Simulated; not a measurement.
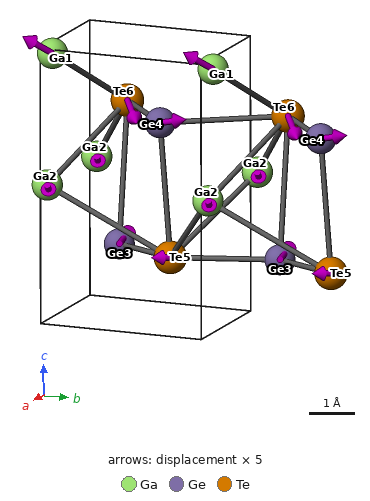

This is a relaxation of a crystal of GaGeTe (built on the NaBeAs-194 type type). The starting structure is drawn; purple arrows show the displacements (the part carried along by the change of the cell is left out), magnified 5 times.

A ball-and-stick model of the cell of the calculation, reduced to other axes, repeated 1 × 2 × 1 with one cell outlined, seen slightly off an axis. Lengths and directions refer to the drawn axes.

Case: shaken.

Method: DFT, PBEsol, plane waves, PAW. (plane-wave cutoff 420 eV; k-point mesh 6 × 6 × 4; occupations fermi dirac; smearing width 0.05 eV; no spin polarisation; cell and atoms relaxed; force threshold 0.01 eV/Å; at most 120 steps)

What happened in the run?

Answer. After 17 accepted moves (19 points after the start) the energy has fallen by 154 meV per atom. The largest force component goes from 2 to 0.00082 eV/Å. The pressure goes from 4.81 to 0.00 GPa. The SCF was repeated twice at an unchanged geometry on a basis and grid sized afresh for the cell, which shifted the energy by 1.1 meV per atom at most. The atom that moves furthest relative to the cell is Ge3 (0.30 Å roughly along −a). Largest moves by element: Ge 0.30 Å, Te 0.24 Å, Ga 0.18 Å. Cell: a 4.938 → 4.994 Å (+1.2 %), b 4.945 → 4.987 Å (+0.8 %), c 6.302 → 5.969 Å (−5.3 %), α 88.8° → 90.2°, β 89.8° → 90.2°, γ 60.6° → 68.6°. Volume +3.3 %. Some distances before and after: Ge4–Te6 2.459 → 2.884 Å, Ga2–Te5 3.273 → 3.576 Å, Ge3–Te5 2.587 → 2.884 Å, Ge3–Te6 3.271 → 2.994 Å. Among the angles between lasting bonds that change: Ge3–Te5–Ge3 120.2° → 137.7°, Te5–Ge3–Te5 120.2° → 137.7°, Ge3–Te5–Ge3 129.8° → 114.7°. Within 0.06 Å the space group is P1 at the start and Ama2 at the end; at a tighter tolerance it can be lower. Cost: 13 min on 2 threads of Arm Neoverse V1, on a shared host, peak memory 0.66 GiB.
